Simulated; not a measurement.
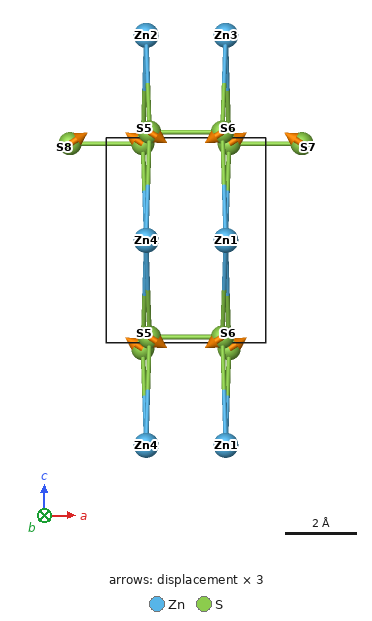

A relaxation of a crystal of ZnS (a generated structure, set up in Pmmn) (coarse preliminary run). The starting structure is drawn; orange arrows show the displacements (the part carried along by the change of the cell is left out), 3 times their true length.

Style: ball-and-stick. Shown: the cell of the calculation, along the b axis.

Computed with an electronic-structure code, DFT PBE, scalar-relativistic, plane waves, PAW. (plane-wave cutoff 420 eV; k-point mesh 4 × 2 × 4; occupations gaussian; smearing width 0.1 eV; no spin polarisation; cell and atoms relaxed; force threshold 0.04 eV/Å; at most 70 steps)

**Atoms of which element are displaced furthest, and by how much?**

Sulfur: up to 0.20 Å, against 0.00 Å for zinc.

**Describe the change and its energy.**

The largest moves relative to the cell, 0.20 Å, are those of S5, S6, S7 and S8. S8 goes along [1 0 1]. Zn stays in place. The volume changes by −21.2 %, with a 4.514 → 5.301 Å (+17.4 %), b 7.504 → 7.641 Å (+1.8 %), c 5.813 → 3.828 Å (−34.1 %). Some distances before and after: Zn1–S6 3.600 → 2.721 Å, S5–S6 2.448 → 3.209 Å, Zn1–S6 (another image) 3.323 → 2.716 Å, Zn1–Zn4 2.257 → 2.651 Å. The space group (tolerance 0.01 Å) goes from Pmmn (No. 59) to Cmmm (No. 65). After 9 accepted moves (11 points after the start) the energy has fallen by 468 meV per atom. The largest force component goes from 1.7 to 0.0043 eV/Å. The pressure goes from 1.63 to −0.04 GPa. The SCF was repeated twice at an unchanged geometry on a basis and grid sized afresh for the cell, which shifted the energy by 1.4 meV per atom at most.

Limits of the set-up: the k-point mesh may be coarse for a cell with partly filled bands.

The PBE cell relaxation behind this (8 atoms in its input) took 2.2 min of wall time on one thread of Intel Xeon at 2.7 GHz, with a peak memory of 0.51 GiB. Command: `dft run input.yaml --threads 1 --pin off --max-ram 2560MiB --backend cpu --events-out ev --progress --plain --runs-dir out`. The host was shared with other jobs. The program was a development build.
